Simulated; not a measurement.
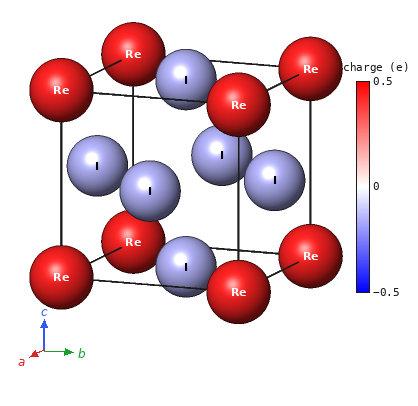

Crystal structure, spheres-only style, seen slightly off an axis. One simulation cell is framed, with atoms on its boundary repeated. The atoms of this ReI3 cell are coloured by their Bader charge.

Calculation details: unnamed code, DFT, PAW plane waves, r2SCAN; a kinetic-energy cutoff of 500 eV, a 7×7×7 sampling of the Brillouin zone, Fermi-Dirac smearing of 0.1 eV, no spin polarisation.

Question: Summarise the charge transfer.

Answer: Most positive: Re; most negative: I. Charges: about Re +0.4 e; I -0.1 e.

The initial geometry was a generated cell, made by putting these elements into a known structure type (the compound may or may not exist in this form). The geometry was optimised with DFT, PAW plane waves, r2SCAN.

Time and hardware: the run behind this (4 atoms in its input) needed 41 s of wall time on 2 threads of Arm Neoverse V2, with a peak memory of 0.74 GiB. The host was shared, and the program was a development build.
